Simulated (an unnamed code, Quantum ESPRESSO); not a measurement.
# honeycomb AlN, 1 layer in a field-effect set-up, part 2 of 7

Wanted: induced charge and band edges of honeycomb AlN, 1 layer beside a charged plate.

Quantum ESPRESSO 7.5; plane-wave DFT, LDA, GBRV ultrasoft pseudopotentials; geometry by the unnamed code with PAW datasets.

So far. Step 2 (Relaxation with the unnamed code): Little changed from the start: no atom moved by 0.005 Å and no cell edge by 0.1 %.

**3. Self-consistent run: neutral sheet, no gate**

The neutral sheet is the reference for densities and bands.

Level of this step: plane-wave DFT, LDA, GBRV ultrasoft pseudopotentials (Quantum ESPRESSO 7.5).

Contents of g0.in:

```
&control
  prefix = 'g0'
  outdir = './out'
  pseudo_dir = './pseudo'
  calculation = 'scf'
  tprnfor = .true.
  tefield = .true.
  dipfield = .true.
/
&system
  ibrav = 0
  nat = 2
  ntyp = 2
  ecutwfc = 40
  ecutrho = 200
  occupations = 'smearing'
  smearing = 'fd'
  degauss = 0.004
  edir = 3
  emaxpos = 0.251636
  eopreg = 0.01
  eamp = 0.0
  nbnd = 10
/
&electrons
  conv_thr = 1e-07
  mixing_beta = 0.4
  electron_maxstep = 120
  mixing_mode = 'local-TF'
/
ATOMIC_SPECIES
  N   14.0070  n_lda_v1.2.uspp.F.UPF
  Al  26.9815  al_lda_v1.uspp.F.UPF
CELL_PARAMETERS angstrom
  3.12865783096724 0.00000000000000 -0.00000000000000
  -1.56432891548362 2.70949716136675 -0.00000000000000
  -0.00000000000000 -0.00000000000000 22.00000000000000
ATOMIC_POSITIONS crystal
  N   0.666666666667 0.333333333333 0.500000232546
  Al  0.333333333333 0.666666666667 0.499999767454
K_POINTS automatic
  12 12 1 0 0 0
```

Command:

```bash
$ OMP_NUM_THREADS=1 mpirun -n 2 pw.x -nk 2 -in g0.in > g0.out
```

What it wrote:

```text
Program PWSCF v.7.5 starts
[citation notice left out]

     Parallel version (MPI & OpenMP), running on       2 processor cores
     Number of MPI processes:                 2
     Threads/MPI process:                     1

     MPI processes distributed on     1 nodes
[...]
Current dimensions of program PWSCF are:
     Max number of different atomic species (ntypx) = 10
     Max number of k-points (npk) =  40000
     Max angular momentum in pseudopotentials (lmaxx) =  4
     Presently no symmetry can be used with electric field

     K-points division:     npool     =       2
     Subspace diagonalization in iterative solution of the eigenvalue problem:
     a serial algorithm will be used

     G-vector sticks info
     --------------------
     sticks:   dense  smooth     PW     G-vecs:    dense   smooth      PW
     Sum         475     379    127                59917    42881    8443

     Using Slab Decomposition

     bravais-lattice index     =            0
     lattice parameter (alat)  =       5.9123  a.u.
     unit-cell volume          =    1258.5372 (a.u.)^3
     number of atoms/cell      =            2
     number of atomic types    =            2
     number of electrons       =         8.00
     number of Kohn-Sham states=           10
     kinetic-energy cutoff     =      40.0000  Ry
     charge density cutoff     =     200.0000  Ry
     scf convergence threshold =      1.0E-07
     mixing beta               =       0.4000
     number of iterations used =            8  local-TF  mixing
     Exchange-correlation= SLA  PZ   NOGX NOGC
                           (   1   1   0   0   0   0   0)

     celldm(1)=   5.912306  celldm(2)=   0.000000  celldm(3)=   0.000000
     celldm(4)=   0.000000  celldm(5)=   0.000000  celldm(6)=   0.000000

     crystal axes: (cart. coord. in units of alat)
               a(1) = (   1.000000   0.000000  -0.000000 )
               a(2) = (  -0.500000   0.866025  -0.000000 )
               a(3) = (  -0.000000  -0.000000   7.031769 )

     reciprocal axes: (cart. coord. in units 2 pi/alat)
               b(1) = (  1.000000  0.577350  0.000000 )
               b(2) = (  0.000000  1.154701  0.000000 )
               b(3) = (  0.000000  0.000000  0.142212 )

     PseudoPot. # 1 for N  read from file:
     ./pseudo/n_lda_v1.2.uspp.F.UPF
     Pseudo is Ultrasoft + core correction, Zval =  5.0
     Generated by new atomic code, or converted to UPF format
     Using radial grid of  729 points,  4 beta functions with:
                l(1) =   0
                l(2) =   0
                l(3) =   1
                l(4) =   1
     Q(r) pseudized with  8 coefficients,  rinner =    0.900   0.900   0.900

     PseudoPot. # 2 for Al read from file:
     ./pseudo/al_lda_v1.uspp.F.UPF
     Pseudo is Ultrasoft + core correction, Zval =  3.0
     Generated by new atomic code, or converted to UPF format
     Using radial grid of  893 points,  3 beta functions with:
                l(1) =   0
                l(2) =   1
                l(3) =   2
     Q(r) pseudized with  8 coefficients,  rinner =    0.900   0.900   0.900
                                                       0.900   0.900

     atomic species   valence    mass     pseudopotential
     N                 5.00    14.00700     N ( 1.00)
     Al                3.00    26.98150     Al( 1.00)

     No symmetry found

   Cartesian axes

     site n.     atom                  positions (alat units)
         1        N      tau(   1) = (   0.5000000   0.2886751   3.5158863  )
         2        Al     tau(   2) = (  -0.0000000   0.5773503   3.5158830  )

     number of k points=    74  Fermi-Dirac smearing, width (Ry)=  0.0040
                       cart. coord. in units 2pi/alat
        k(    1) = (   0.0000000   0.0000000   0.0000000), wk =   0.0138889
        k(    2) = (   0.0000000   0.0962250   0.0000000), wk =   0.0277778
        k(    3) = (   0.0000000   0.1924501   0.0000000), wk =   0.0277778
        k(    4) = (   0.0000000   0.2886751   0.0000000), wk =   0.0277778
        k(    5) = (   0.0000000   0.3849002   0.0000000), wk =   0.0277778
        k(    6) = (   0.0000000   0.4811252   0.0000000), wk =   0.0277778
        k(    7) = (   0.0000000  -0.5773503   0.0000000), wk =   0.0138889
        k(    8) = (   0.0833333   0.0481125   0.0000000), wk =   0.0277778
        k(    9) = (   0.0833333   0.1443376   0.0000000), wk =   0.0277778
        k(   10) = (   0.0833333   0.2405626   0.0000000), wk =   0.0277778
[...]
k(   74) = (  -0.5000000  -0.8660254   0.0000000), wk =   0.0138889

     Dense  grid:    59917 G-vectors     FFT dimensions: (  27,  27, 192)

     Smooth grid:    42881 G-vectors     FFT dimensions: (  24,  24, 180)

     Initial potential from superposition of free atoms

     starting charge       7.9978, renormalised to       8.0000

     negative rho (up, down):  1.702E-04 0.000E+00

     Adding external electric field

     Computed dipole along edir(3) :
        Dipole               -0.0000 Ry au,         -0.0000 Debye
        Dipole field         -0.0000 Ry au,

        Potential amp.        0.0000 Ry
        Total length         41.1582 bohr

     Starting wfcs are    8 randomized atomic wfcs +    2 random wfcs

     Self-consistent Calculation

     iteration #  1     ecut=    40.00 Ry     beta= 0.40
     Davidson diagonalization with overlap
     ethr =  1.00E-02,  avg # of iterations =  8.7

     negative rho (up, down):  2.843E-07 0.000E+00

     Adding external electric field

     Computed dipole along edir(3) :
        Dipole               -0.0699 Ry au,         -0.1778 Debye
        Dipole field         -0.0007 Ry au,

        Potential amp.        0.0575 Ry
        Total length         41.1582 bohr

     total energy              =     -26.96798869 Ry
     estimated scf accuracy    <       0.98210911 Ry

     iteration #  2     ecut=    40.00 Ry     beta= 0.40
[...]
Dipole               -0.1880 Ry au,         -0.4779 Debye
[...]
total energy              =     -26.90401634 Ry
     estimated scf accuracy    <       0.28244215 Ry

[...]
negative rho (up, down):  1.367E-02 0.000E+00

[...]
Dipole               -0.3867 Ry au,         -0.9830 Debye
[...]
total energy              =     -26.92972712 Ry
     estimated scf accuracy    <       0.00885920 Ry

     iteration #  8     ecut=    40.00 Ry     beta= 0.40
[...]
negative rho (up, down):  1.422E-02 0.000E+00

[...]
Dipole               -0.1488 Ry au,         -0.3783 Debye
[...]
total energy              =     -26.92987713 Ry
     estimated scf accuracy    <       0.00432125 Ry

     iteration #  9     ecut=    40.00 Ry     beta= 0.40
[...]
negative rho (up, down):  5.190E-03 0.000E+00

[...]
Dipole               -0.0786 Ry au,         -0.1999 Debye
[...]
total energy              =     -26.92775797 Ry
     estimated scf accuracy    <       0.00625842 Ry

     iteration # 10     ecut=    40.00 Ry     beta= 0.40
[...]
negative rho (up, down):  7.255E-03 0.000E+00

[...]
Dipole               -0.0185 Ry au,         -0.0471 Debye
[...]
total energy              =     -26.92722099 Ry
     estimated scf accuracy    <       0.00172187 Ry

     iteration # 11     ecut=    40.00 Ry     beta= 0.40
[...]
negative rho (up, down):  5.047E-03 0.000E+00

[...]
Dipole               -0.0344 Ry au,         -0.0874 Debye
[...]
total energy              =     -26.92732768 Ry
     estimated scf accuracy    <       0.00028524 Ry

     iteration # 12     ecut=    40.00 Ry     beta= 0.40
[...]
negative rho (up, down):  3.454E-03 0.000E+00

[...]
Dipole               -0.0026 Ry au,         -0.0065 Debye
[...]
total energy              =     -26.92729943 Ry
     estimated scf accuracy    <       0.00014225 Ry

     iteration # 13     ecut=    40.00 Ry     beta= 0.40
[...]
c_bands:  1 eigenvalues not converged
     c_bands:  1 eigenvalues not converged
[...]
negative rho (up, down):  2.564E-03 0.000E+00

[...]
Dipole               -0.0079 Ry au,         -0.0200 Debye
[...]
total energy              =     -26.92727080 Ry
     estimated scf accuracy    <       0.00008816 Ry

     iteration # 14     ecut=    40.00 Ry     beta= 0.40
[...]
c_bands:  1 eigenvalues not converged
     c_bands:  1 eigenvalues not converged
[...]
negative rho (up, down):  1.322E-03 0.000E+00

[...]
Dipole               -0.0054 Ry au,         -0.0137 Debye
[...]
total energy              =     -26.92725995 Ry
     estimated scf accuracy    <       0.00003312 Ry

     iteration # 15     ecut=    40.00 Ry     beta= 0.40
[...]
c_bands:  1 eigenvalues not converged
[...]
negative rho (up, down):  6.494E-04 0.000E+00

[...]
Dipole               -0.0007 Ry au,         -0.0017 Debye
[...]
total energy              =     -26.92726692 Ry
     estimated scf accuracy    <       0.00000415 Ry

     iteration # 16     ecut=    40.00 Ry     beta= 0.40
[...]
c_bands:  1 eigenvalues not converged
     c_bands:  1 eigenvalues not converged
[...]
negative rho (up, down):  5.931E-04 0.000E+00

[...]
Dipole               -0.0015 Ry au,         -0.0038 Debye
[...]
total energy              =     -26.92726771 Ry
     estimated scf accuracy    <       0.00000244 Ry

     iteration # 17     ecut=    40.00 Ry     beta= 0.40
[...]
negative rho (up, down):  3.499E-04 0.000E+00

[...]
Dipole               -0.0011 Ry au,         -0.0027 Debye
[...]
total energy              =     -26.92726851 Ry
     estimated scf accuracy    <       0.00000127 Ry

     iteration # 18     ecut=    40.00 Ry     beta= 0.40
[...]
negative rho (up, down):  3.817E-04 0.000E+00

[...]
Dipole                0.0003 Ry au,          0.0008 Debye
[...]
End of self-consistent calculation

          k = 0.0000 0.0000 0.0000 (  5309 PWs)   bands (ev):

   -17.7612  -6.5524  -4.9536  -4.9536  -1.3301   0.8153   1.1111   1.7918
     1.8097   3.1072

          k = 0.0000 0.0962 0.0000 (  5315 PWs)   bands (ev):

   -17.6849  -6.4556  -5.3411  -5.0140  -1.0665   0.9216   1.2579   1.9110
     1.9777   3.2862

          k = 0.0000 0.1925 0.0000 (  5326 PWs)   bands (ev):

   -17.4659  -6.2346  -6.1738  -5.1725  -0.4670   1.2055   1.6918   2.2599
     2.4464   3.6395

          k = 0.0000 0.2887 0.0000 (  5360 PWs)   bands (ev):

   -17.1367  -7.2722  -5.7369  -5.3758   0.2731   1.5037   2.4017   2.8226
     3.1294   4.0200

          k = 0.0000 0.3849 0.0000 (  5362 PWs)   bands (ev):

   -16.7614  -8.2259  -5.5658  -5.2129   1.0418   1.4787   3.3318   3.6290
     3.6775   4.4907

          k = 0.0000 0.4811 0.0000 (  5370 PWs)   bands (ev):

   -16.4461  -8.9126  -5.6977  -4.7403   1.1289   1.5980   3.7262   4.6790
     4.7003   5.4507

[...]
the Fermi energy is    -2.7124 ev

!    total energy              =     -26.92726879 Ry
     estimated scf accuracy    <       0.00000007 Ry
     smearing contrib. (-TS)   =      -0.00000000 Ry
     internal energy E=F+TS    =     -26.92726879 Ry

     The total energy is F=E-TS. E is the sum of the following terms:
     one-electron contribution =    -158.32029485 Ry
     hartree contribution      =      81.02579251 Ry
     xc contribution           =      -9.61900658 Ry
     ewald contribution        =      59.98624012 Ry
     electric field correction =       0.00000000 Ry

     convergence has been achieved in  18 iterations

     negative rho (up, down):  3.817E-04 0.000E+00

     Forces acting on atoms (cartesian axes, Ry/au):

     atom    1 type  1   force =     0.00000016   -0.00000010    0.00001884
     atom    2 type  2   force =    -0.00000016    0.00000010   -0.00001884

     Total force =     0.000027     Total SCF correction =     0.000576
     SCF correction compared to forces is large: reduce conv_thr to get better values

[...]
=------------------------------------------------------------------------------=
   JOB DONE.
=------------------------------------------------------------------------------=
[key lines of the parts left out:]
Dipole field          0.0000 Ry au,
```

This step gave:

```
free energy                          : -366.3642 eV
Fermi energy                         : -2.712 eV
dipole along the normal              : 1.67e-4 e·Å
valence top, on the run's zero       : -4.237 eV
conduction bottom, on the run's zero : -1.330 eV
gap by band count                    : 2.907 eV
```

The run needed 18 iterations to bring the estimated error under 1e-07 Ry.

**4. Density by pp.x**

plot_num = 0 writes the valence density.

Contents of g0.rho.in:

```
&inputpp
  prefix = 'g0'
  outdir = './out'
  filplot = 'g0.rho.dat'
  plot_num = 0
/
```

Command:

```bash
$ OMP_NUM_THREADS=1 mpirun -n 2 pp.x -in g0.rho.in > g0.rho.out
```

What it wrote:

```text
[banner, memory and clock lines left out]
Program POST-PROC v.7.5 starts

          URL

     ./out/g0.save/

     IMPORTANT: XC functional enforced from input :
     Exchange-correlation= PZ
                           (   1   1   0   0   0   0   0)
     Any further DFT definition will be discarded
     Please, verify this is what you really want

     negative rho (up, down):  3.817E-04 0.000E+00

     Adding external electric field

     Computed dipole along edir(3) :
        Dipole                0.0003 Ry au,          0.0008 Debye
        Dipole field          0.0000 Ry au,

        Potential amp.       -0.0003 Ry
        Total length         41.1582 bohr

     Calling punch_plot, plot_num =   0
     Writing data to file  g0.rho.dat
     Message from routine chdens:
     namelist plot not found or invalid, exiting
```

Read from the output:

- electrons by integration: 8.000 e

Mean over planes. The valence density, planar mean by z:

```
z (Å)  valence density, planar mean (e/Å³)
    6                               1.2e-6
    8                               4.4e-4
   10                                0.120
   12                                0.120
   14                               4.4e-4
   16                               1.1e-6
```

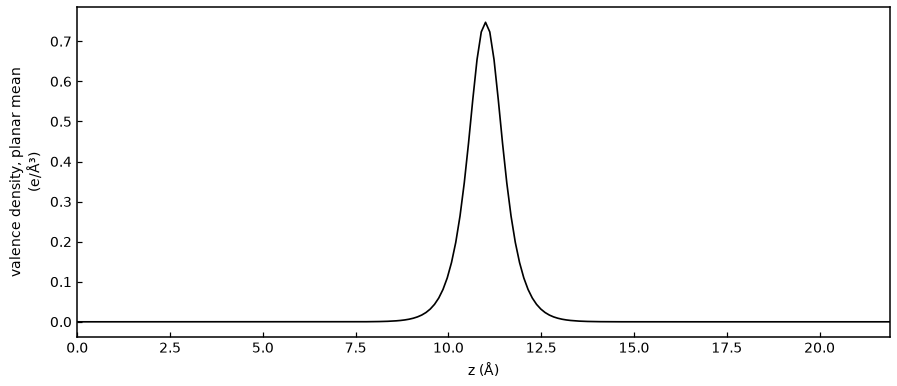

Valence density, planar mean, plotted against z.

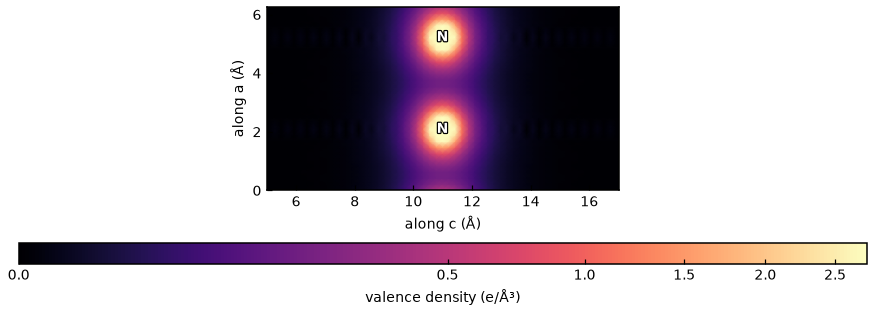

Valence density in the ca plane at fractional y = 0.333, with atoms of N within 0.2 Å of it. It is the smooth field of the valence electrons, not physical close to the nuclei. The colour scale is stretched toward low values. The far vacuum is left out of the map.

**5. Potential by pp.x**

The neutral sheet's potential is written as the reference.

Contents of g0.pot.in:

```
&inputpp
  prefix = 'g0'
  outdir = './out'
  filplot = 'g0.pot.dat'
  plot_num = 11
/
```

Command:

```bash
$ OMP_NUM_THREADS=1 mpirun -n 2 pp.x -in g0.pot.in > g0.pot.out
```

(Part 2 of 7 ends here.)

[Logs are printed without paths, hosts, clocks, repeated set-up lines and the standing remarks that a program may print on its own settings, such as how far it seeks lower states.]

[Hosts, paths, dates, database ids (printed as entryN), source tags and the programs' standing remarks are cut or masked in the printed files.]

[Maps of the electrostatic potential energy from the unnamed code leave out the sawtooth potential of an applied field or a dipole correction, so their vacuum need not be flat; planar profiles and work functions include it.]
